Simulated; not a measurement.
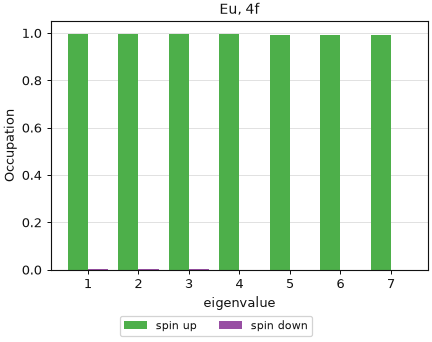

Write a caption with the findings.

Eigenvalues of the local occupation matrix of the f shell (Löwdin-orthogonalised atomic projectors). System: EuS, space group Fm-3m, 2 atoms in the cell, rocksalt type. Method: DFT PBE+U by linear response, scalar-relativistic, plane waves, PAW, spin-polarised, 6×6×6 k mesh, 420 eV cutoff, Gaussian smearing of 0.05 eV.

Counting eigenvalues over 0.6 as filled, Eu has 7 filled f states (f⁷), 7 up and 0 down; the eigenvalues sum to 7.0.

Spin-orbit coupling is left out, which matters for Eu. Open shells can settle in several states, and this one need not be the lowest.

Time and hardware: the run behind this (2 atoms in its input) took 8.8 s of wall time on 4 threads of Arm Neoverse V2, with a peak memory of 0.56 GiB. The host was shared with other jobs. The program was a development build.
